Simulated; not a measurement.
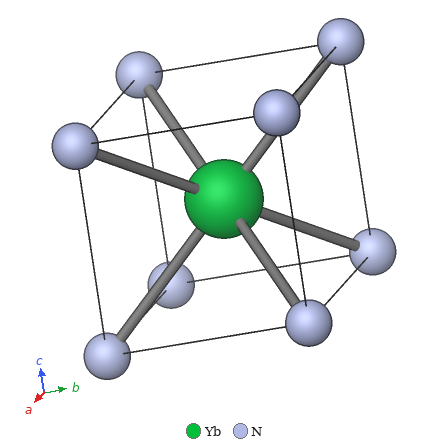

System: YbN, space group Fm-3m (No. 225) (cell built by us, not taken from a database). The picture shows the cell.

Structure:
```
CELL_PARAMETERS angstrom
0.00000 2.38670 2.38670
2.38670 0.00000 2.38670
2.38670 2.38670 0.00000
ATOMIC_POSITIONS crystal
Yb 0.50000 0.50000 0.50000
N 0.00000 0.00000 0.00000
```

Input of one of the runs behind the figure:
```
crystal:
  lattice:
    - [0.0, 2.3867006842, 2.3867006842]
    - [2.3867006842, 0.0, 2.3867006842]
    - [2.3867006842, 2.3867006842, 0.0]
  atoms:
    - { symbol: Yb, position: [0.5, 0.5, 0.5] }
    - { symbol: "N", position: [0.0, 0.0, 0.0] }
basis:
  ecutwfc: 500
  ecutrho_ratio: 4
kpoints:
  mp_grid: { grid: [12, 12, 12] }
hamiltonian:
  xc: r2scan
scf:
  occupations: { method: gaussian, width: 0.05 }
output:
  forces: true
  stress: true
  eigenvalues: true
```

Run as:
```bash
dft run input.yaml --threads 2 --pin off --max-ram 2662MiB --backend cpu --events-out ev --progress --plain --runs-dir out
```

How it was computed, with an electronic-structure code: plane-wave density functional theory, PAW datasets, Gaussian smearing 0.05 eV: magnetic starts at the geometry given; energies counted from the first row's state on a like mesh; signs (u up, d down) over the magnetic atoms in order. Level: r2SCAN, collinear spin.

```
            setting     value
            PAW set    soft_2
        wave cutoff    500 eV
k mesh of first row  12×12×12
```

What does the calculation give for the energy relative to the first start of each magnetic start? The cases: ferromagnetic (signs u); no spin polarisation.

Among these starts the lowest is ferromagnetic (signs u); no spin polarisation is 77.16 meV/atom higher.

```
         magnetic start  energy relative to the first start (meV/atom)  largest moment (μB)  pressure (GPa)
ferromagnetic (signs u)                                           0.00                0.854            0.00
   no spin polarisation                                          77.16                0.000           -0.53
```

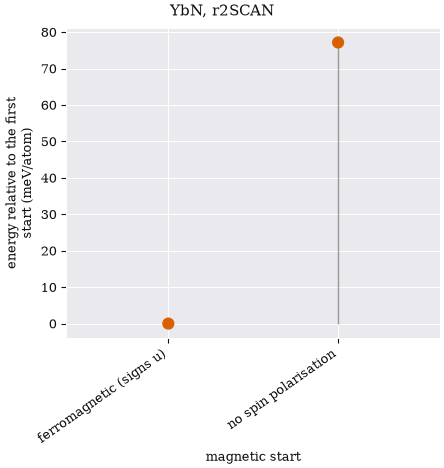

Run times: of two of the runs behind this (r2SCAN single point; inputs of 2 atoms), the shorter needed 1.3 s of wall time and the longer 84 s, on 2 threads of AMD EPYC 9R45 (Zen 5). The hosts were shared, and the program was a development build.
